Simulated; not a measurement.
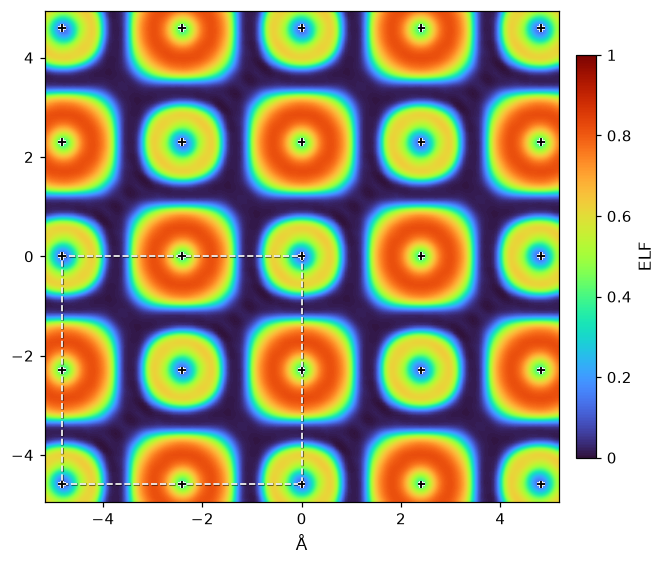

The ELF on a plane through atoms (crosses mark nuclei in the plane).

Computed with an electronic-structure code, DFT, r2SCAN, plane waves, PAW.

Candidates:
A. NaF, a = 3.25 Å, b = 3.25 Å, c = 4.82 Å, α = 90.00°, β = 90.00°, γ = 90.00°. Space group I4/mmm; started from the rocksalt prototype, which need not be the ambient phase; changed on purpose from its base cell (uniaxial z strain +5.0%); computed pressure about −2 GPa in this cell.
B. TlF, a = 5.57 Å, b = 5.57 Å, c = 5.57 Å, α = 90.00°, β = 90.00°, γ = 90.00°. Space group Fm-3m; started from the rocksalt prototype, which need not be the ambient phase.

Which candidate gave the map?

Answer. Candidate A: NaF on the (11̄0) plane of the conventional cell, which holds Na and F. Na–F (2.30 Å): the ELF is about 0.05 at the midpoint; a closed-shell, largely ionic contact. Na–F (2.41 Å): the ELF is about 0.05 at the midpoint: an ionic contact with no shared pair.

Cost: of two timed runs behind this (r2SCAN single point; inputs of 2 atoms), the shorter took 1.2 s of wall time and the longer 1.6 s, on 4 threads of Arm Neoverse V1. The hosts were shared, and the program was a development build.
